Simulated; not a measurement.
Consider CdGeAs₂.

```yaml
crystal:
  lattice:
    - [4.14157, 0.00000, 0.00000]
    - [0.00000, 8.33456, 0.00000]
    - [0.00000, 0.00000, 5.87074]
  atoms:
    - { symbol: Cd, position: [0.00000, 0.62919, 0.98433] }
    - { symbol: As, position: [0.50000, 0.63663, 0.72139] }
    - { symbol: Cd, position: [0.50000, 0.37081, 0.48433] }
    - { symbol: As, position: [0.00000, 0.36337, 0.22139] }
    - { symbol: Ge, position: [0.00000, 0.11697, 0.02126] }
    - { symbol: As, position: [0.50000, 0.11910, 0.77302] }
    - { symbol: Ge, position: [0.50000, 0.88303, 0.52126] }
    - { symbol: As, position: [0.00000, 0.88090, 0.27302] }
```

Space group Pmn2₁; started from the II-IV-V2 ordering on zincblende lattice prototype, which need not be the ambient phase.

Theory: DFT, r2SCAN+rVV10, plane waves, PAW.

What will maps of the valence pseudo-density and electron localisation function show?

Answer. Ge–As (2.37 Å): ρ is about 0.6 e/Å³ halfway; the ELF peaks at about 0.75 between the atoms, as expected for a covalent bond.
Ge–As (2.46 Å): ρ is about 0.54 e/Å³ halfway; the ELF peaks at about 0.80 between the atoms (localised, covalent bonding).
Cd–As (2.70 Å): the density is about 0.34 e/Å³ at the midpoint; the ELF is about 0.40 at the midpoint and 0.15 at its lowest between the atoms.

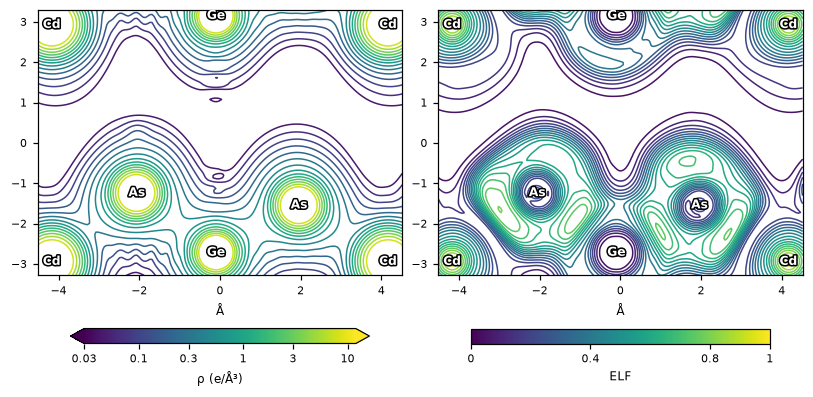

Computed valence pseudo-density and electron localisation function on the (100) plane of the conventional cell, in this order. 

The density is the valence pseudo-density of a PAW calculation; it isn't the true density close to the nuclei.

Time and hardware: the r2SCAN+rVV10 relaxation behind this (8 atoms in its input) took 2.9 min on 2 threads of AMD EPYC 7R13 (Zen 3), with a peak memory of 1.4 GiB. Launch command: `dft run input.yaml --threads 2 --pin off --max-ram 29491MiB --backend cpu --events-out ev --progress --plain --runs-dir out`. The host was shared with other jobs. The program was a development build.
